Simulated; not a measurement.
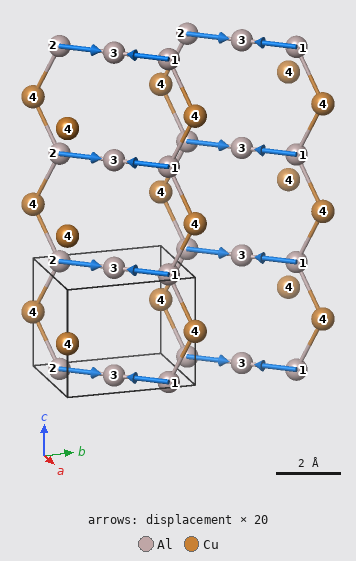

This is a relaxation of solid Al$_{3}$Cu (a generated structure, set up in Cmmm) (coarse preliminary run). The starting structure is drawn; blue arrows show the displacements (the part carried along by the change of the cell is left out), 20 times their true length.

The picture is a ball-and-stick view of the cell of the calculation, repeated 1 × 2 × 3 with one cell outlined, seen slightly off an axis.

Method: DFT PBE, scalar-relativistic, plane waves, PAW.

Input
```yaml
crystal:
  lattice:
    - [2.87944115, -3.29009269, 0.0]
    - [2.87944115, 3.29009269, 0.0]
    - [0.0, 0.0, 3.51412484]
  atoms:
    - { symbol: Al, position: [0.83658187, 0.83658187, 0.0] }
    - { symbol: Al, position: [0.16341813, 0.16341813, 0.0] }
    - { symbol: Al, position: [0.5, 0.5, 0.0] }
    - { symbol: Cu, position: [0.0, 0.0, 0.5] }
basis:
  ecutwfc: 420
kpoints:
  mp_grid: { grid: [4, 4, 6] }
hamiltonian:
  xc: pbe
scf:
  occupations: { method: gaussian, width: 0.1 }
  lower_state_search: "off"
output:
  forces: true
  stress: true
  eigenvalues: true
relax:
  adjacent_minimum: "off"
  f_tol: 0.04
  max_steps: 70
  cell: { stress_tol: 0.4 }
```

Command:
```bash
dft run input.yaml --threads 1 --pin off --max-ram 2560MiB --backend cpu --events-out ev --progress --plain --runs-dir out
```

**Describe the change and its energy.**

After 15 accepted moves (19 points after the start) the energy has fallen by 11.895 eV per cell of the calculation. Largest force component: 5.4 eV/Å at the start, 0.0018 eV/Å at the end. Pressure: 78.59 GPa at the start and 0.06 GPa at the end. The line search rejected the trial steps at points 10, 12 of the run, counted from 0. The SCF was repeated twice at an unchanged geometry on a basis and grid sized afresh for the cell, which shifted the energy by 0.473 eV per cell of the calculation at most. The largest moves relative to the cell, 0.075 Å, are those of Al1 and Al2. Al1 goes along [−1 −1 0]. Cu stays in place. Cell: a = b 4.372 → 4.754 Å (+8.7 %), c 3.514 → 4.020 Å (+14.4 %), γ 97.6° → 57.9°. Volume +15.6 %. Among the contacts that change: Al1–Al2 1.882 → 2.870 Å, Al1–Al2 (another image) 3.438 → 2.638 Å, Al1–Al3 1.938 → 2.725 Å, Al1–Al3 (another image) 3.422 → 2.712 Å. Bond angles that change, for instance: Al1–Cu4–Al1 123.7° → 109.0°, Cu4–Al1–Cu4 123.7° → 109.0°, Al1–Cu4–Al2 56.3° → 71.0°. The space group stays Cmmm (No. 65). The run took 53 s on 1 thread of Arm Neoverse V2, on a shared host, peak memory 0.35 GiB.
